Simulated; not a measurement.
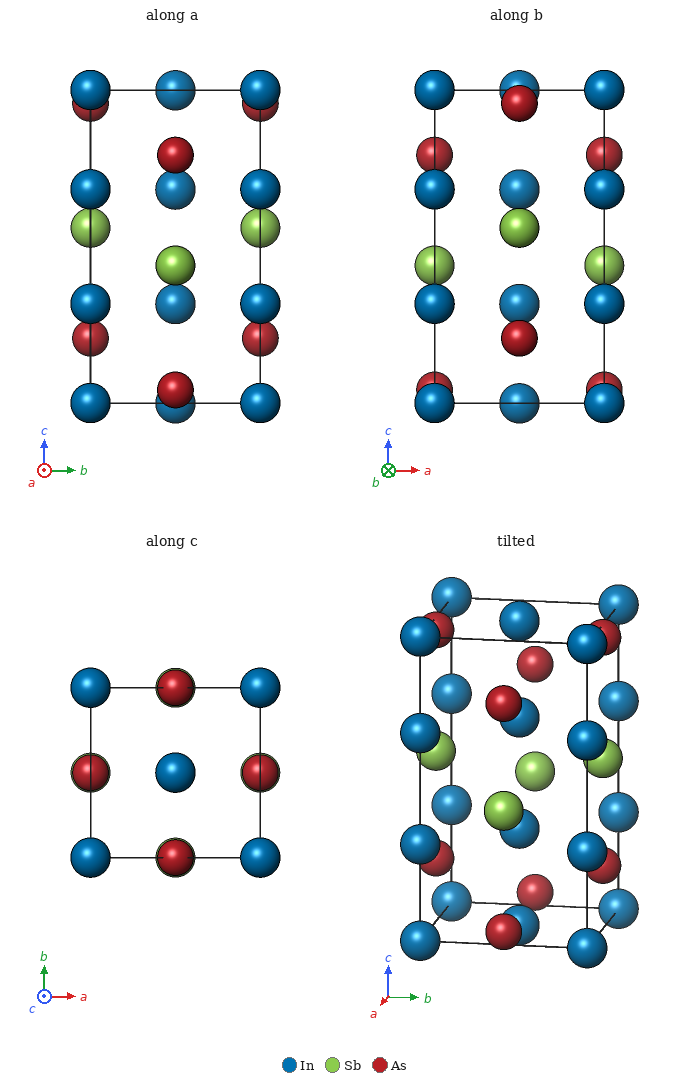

Shown here is a spheres-only view of the crystal, taken along the a axis, along the b axis, along the c axis and slightly off an axis. The unit cell is outlined; an atom on or near a face, edge or corner is repeated at each equivalent position.

Lattice parameters: a = 5.5417 Å, b = 5.5456 Å, c = 10.2203 Å, α = 90.000°, β = 90.000°, γ = 90.000°.

Question: Express the structure as a CIF in P1 with every atom of the cell, with free fractional coordinates to two decimals.

Answer:
```cif
data_structure
_symmetry_space_group_name_H-M 'P 1'
_symmetry_Int_Tables_number 1
_cell_length_a 5.5417
_cell_length_b 5.5456
_cell_length_c 10.2203
_cell_angle_alpha 90.000
_cell_angle_beta 90.000
_cell_angle_gamma 90.000
_cell_volume 314.09
loop_
_atom_site_label
_atom_site_type_symbol
_atom_site_fract_x
_atom_site_fract_y
_atom_site_fract_z
_atom_site_occupancy
In1 In 0.00 0.00 0.00 1
In2 In 0.00 0.00 0.68 1
In3 In 0.00 0.00 0.32 1
Sb1 Sb 0.50 0.00 0.56 1
As1 As 0.50 0.00 0.96 1
In4 In 0.50 0.50 0.68 1
In5 In 0.50 0.50 0.00 1
In6 In 0.50 0.50 0.32 1
Sb2 Sb 0.00 0.50 0.44 1
As2 As 0.50 0.00 0.21 1
As3 As 0.00 0.50 0.79 1
As4 As 0.00 0.50 0.04 1
```

Its origin is a structure type filled with these elements by a generator (whether the compound takes this form wasn't checked). The structure drawn was relaxed with DFT PBE, scalar-relativistic, plane waves, PAW.

Run time: the PBE cell relaxation behind this (12 atoms in its input) needed 18 min of wall time on one thread of Intel Xeon 6975P-C (Granite Rapids), with a peak memory of 1.3 GiB. The command was `dft run input.yaml --threads 1 --pin off --max-ram 2560MiB --backend cpu --events-out ev --progress --plain --runs-dir out`. The host was shared, and the program was a development build.
